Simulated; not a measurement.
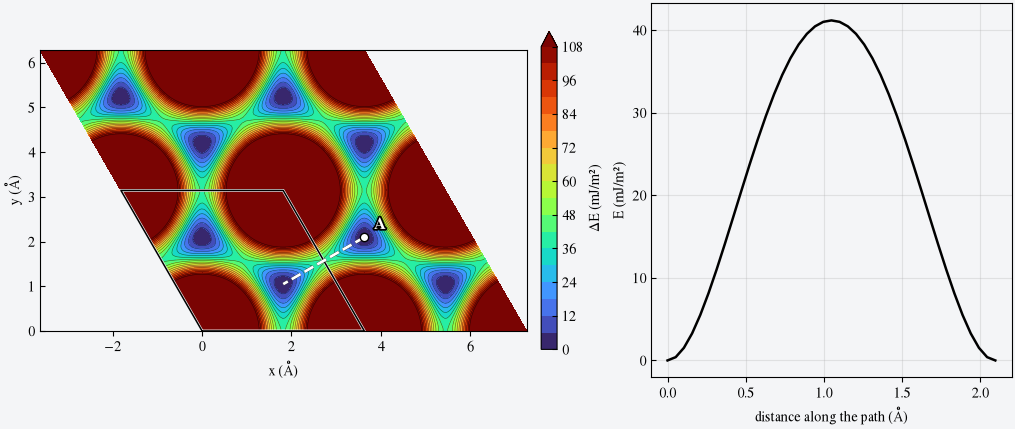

A bilayer of two NbTe₂ sheets of the 1H type (6 atoms in the cell). The upper layer of a bilayer is slid over the lower one; relaxed at each slide: the heights of all atoms; the origin of the map has Te6 above Te2. Places are given modulo a cell vector. The map is drawn in real space over the plane of the slide. Grid: 6 × 6 points; 7 points were computed and 29 follow by symmetry. Energies are in mJ/m², from the lowest grid point. The calculation used DFT PBE+D3(BJ), scalar-relativistic, plane waves, PAW. Settings: cutoff 420 eV, k-mesh 9×9×1, gaussian smearing 0.1 eV, no spin polarisation.

In the figure: filled contours, a line along the lowest path, the outline of one cell of the 2 × 2 shown, one colour for all values above the top of the scale, the energy along the path at the right, the start A. Between grid points the surface is interpolated.

> Describe the path and its barrier.

The easiest path leads from the well at (2/6, 4/6) of the cell vectors to a well of about the same depth at (4/6, 2/6) of the cell vectors. Its highest point lies about 41 mJ/m² above the bottom of the first well on the interpolated surface, at (0/6, 3/6) of the cell vectors. This is the barrier on the constrained surface; relaxing the other coordinates would change it.

Cost: the run behind this (6 atoms in its input) took 14 min (wall time) on one thread of Intel Xeon 6975P-C (Granite Rapids). Launch command: `dft run input.yaml --threads 1 --pin off --max-ram 3072MiB --backend cpu --events-out ev --progress --plain --runs-dir out`. The host was shared, so the time is rough. The program was a development build.
